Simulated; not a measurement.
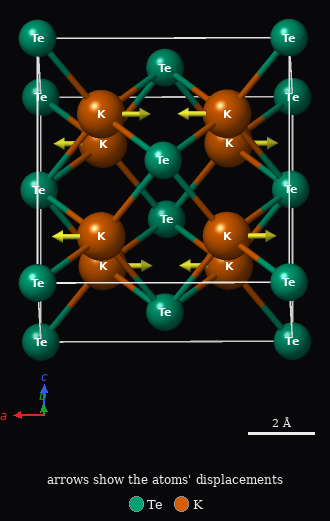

One vibrational mode of a crystal of K₂Te (a generated structure) at a fixed volume at the zone centre. Displacements are drawn as yellow arrows; their common scale and sign are arbitrary. Style: ball-and-stick. Shown: the conventional cell (4 times the calculation's cell), from a free direction. Lengths and directions refer to the drawn axes.

Theory: DFT LDA, scalar-relativistic, plane waves, PAW. Settings: plane-wave cutoff 420 eV; k-point mesh 6 × 6 × 6; occupations fixed; no spin polarisation.

Frequencies are those without the non-analytic (LO–TO) term.

Q: Give the symmetry, activity and frequency of this mode.

A: This is the T₂g mode (triply degenerate; one member of the set is drawn) at 3.91 THz, the lowest optical level, Raman-active by symmetry. The Te atoms stay at rest; all motion is along a; atoms of one kind move against one another, with no net shift of their sublattice.

Run time: the LDA phonon run behind this took 3 min (wall time) on one thread (processor not recorded). Launch command: `dft run input.yaml --threads 1 --pin off --max-ram 1228MiB --backend cpu --events-out ev --progress --plain --runs-dir out`. The program was a development build.
